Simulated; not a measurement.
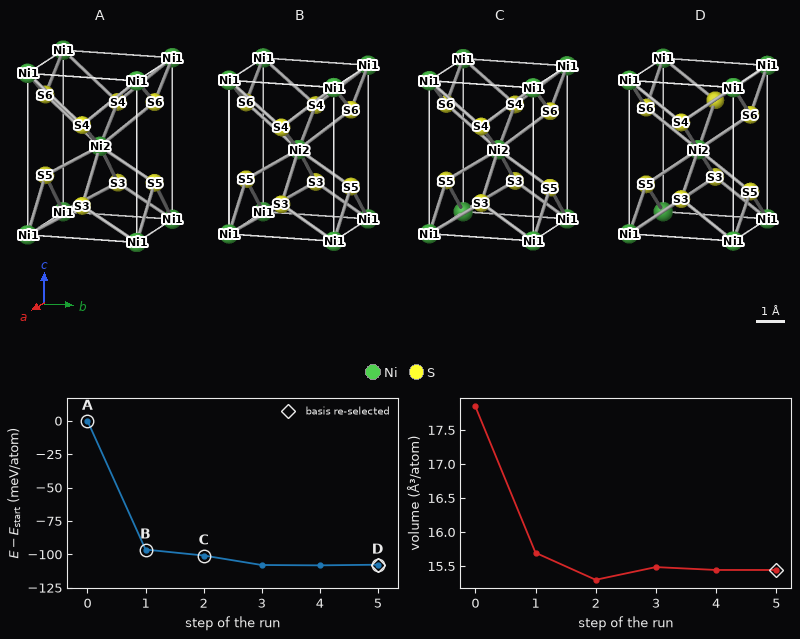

Frames of a relaxation of a crystal of NiS2 (built on the tetragonal zirconia_137 type) (coarse preliminary run), marked on the history of the run. A ball-and-stick model of the cell of the calculation, seen slightly off an axis.

Case: tetragonal zirconia type (P4_2/nmc, No. 137).

Level of theory: DFT PBE, scalar-relativistic, plane waves, PAW.

Input
```yaml
crystal:
  lattice:
    - [4.2056094179, 0.0, 0.0]
    - [0.0, 4.2056094179, 0.0]
    - [0.0, 0.0, 6.0544589851]
  atoms:
    - { symbol: Ni, position: [0.0, 0.0, 0.0], spin: 0.38 }
    - { symbol: Ni, position: [0.5, 0.5, 0.5], spin: 0.38 }
    - { symbol: S, position: [0.0, 0.5, 0.203] }
    - { symbol: S, position: [0.0, 0.5, 0.703] }
    - { symbol: S, position: [0.5, 0.0, 0.297] }
    - { symbol: S, position: [0.5, 0.0, 0.797] }
basis:
  ecutwfc: 420
kpoints:
  mp_grid: { grid: [4, 4, 4] }
hamiltonian:
  xc: pbe
scf:
  occupations: { method: gaussian, width: 0.1 }
  lower_state_search: "off"
output:
  forces: true
  stress: true
  eigenvalues: true
  populations: true
magnetization:
  spin_polarized: true
relax:
  adjacent_minimum: "off"
  f_tol: 0.04
  max_steps: 70
  cell: { stress_tol: 0.4 }
```

Launched with:
```bash
dft run input.yaml --threads 1 --pin off --max-ram 2560MiB --backend cpu --events-out ev --progress --plain --runs-dir out
```

Question: What happens along the run?

Answer: Over 4 accepted moves (5 points after the start) the energy falls by 108 meV per atom. Largest force component: 0.11 eV/Å at the start, 0.0013 eV/Å at the end. The pressure goes from −10.66 to 0.03 GPa. The SCF was repeated once at an unchanged geometry on a basis and grid sized afresh for the cell, which shifted the energy by 0.5 meV per atom at most. The largest moves relative to the cell, 0.27 Å, are those of S3, S4, S5 and S6. S3 goes along +c. Ni stays in place. Cell: a = b 4.206 → 4.014 Å (−4.6 %), c 6.054 → 5.752 Å (−5.0 %). Volume −13.5 %. Among the contacts that change: Ni1–S4 2.767 → 2.470 Å, Ni1–S3 2.436 → 2.468 Å. Among the angles between lasting bonds that change: Ni1–S3–Ni1 119.4° → 108.8°, Ni2–S3–Ni2 98.9° → 108.7°. The space group (tolerance 0.01 Å) goes from P4_2/nmc (No. 137) to I4/mmm (No. 139). Cost: 87 s on 1 thread of Arm Neoverse V1, with other jobs on the host, peak memory 0.43 GiB. Energy changes below include the shifts from bases selected anew. From step 0 to 1: S atoms move most (0.08 Å), volume −12.0 %, energy −96.4 meV per atom. From step 1 to 2: S atoms move most (0.04 Å), volume −2.5 %, energy −4.4 meV per atom. From step 2 to 5: S atoms move most (0.15 Å), volume +0.9 %, energy −6.9 meV per atom.

| step | E − E(0), meV/atom | largest force component, eV/Å | pressure, GPa | volume, Å³/atom | note |
| --- | --- | --- | --- | --- | --- |
| 0 | 0.00 | 0.1096 | -10.66 | 17.848 |  |
| 1 | -96.35 | 0.1532 | -1.32 | 15.697 |  |
| 2 | -100.80 | 0.1303 | 1.29 | 15.300 |  |
| 3 | -107.92 | 0.0112 | -0.29 | 15.487 |  |
| 4 | -108.17 | 0.0013 | 0.01 | 15.444 |  |
| 5 | -107.70 | 0.0013 | 0.03 | 15.444 | same geometry, new basis |

Limits of the set-up: the k-point mesh may be coarse for a cell with partly filled bands.
